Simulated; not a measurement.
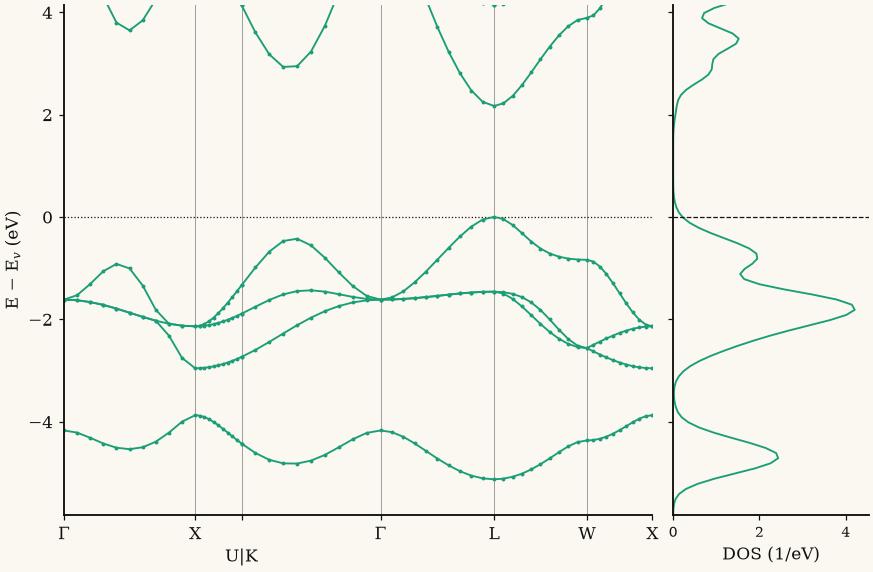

Band structure and density of states. Energies are counted from the top of the valence band. The DOS curve is built from the levels of the k mesh with Gaussians 0.55 eV wide, which also blur the band edges; ripples of that width can come from the mesh.

> Which Bravais lattice do the labels of the path belong to?

A face-centred cubic lattice: the path Γ–X–U|K–Γ–L–W–X runs through the special points of its Brillouin zone.

System: rocksalt TlBr, space group Fm-3m, 2 atoms in the primitive cell, relaxed with r2SCAN.

```xyz
2
Lattice="0.0000 3.3407 3.3407 3.3407 0.0000 3.3407 3.3407 3.3407 0.0000" Properties=species:S:1:pos:R:3 pbc="T T T"
Tl    0.0000    0.0000    0.0000
Br    3.3407    3.3407    3.3407
```

Computed with an electronic-structure code: PBE, built-in PAW set, no spin polarisation, no spin-orbit coupling, 6×6×6 k mesh, 420 eV cutoff.

> Is there a gap? Give its size, its kind and where the band edges lie.

A semiconductor. The gap along this path is 2.17 eV and direct: both edges lie at L.

Spin-orbit coupling is left out, which matters for Tl and Br. The usual form of TlBr is CsCl-type.

The PBE band structure behind this (2 atoms in its input) took 1.5 s of wall time on 2 threads of Arm Neoverse V1. Launch command: `dft run input.yaml --threads 2 --pin off --max-ram 2211MiB --backend cpu --events-out ev --progress --plain --runs-dir out`. The host was shared, and the program was a development build.
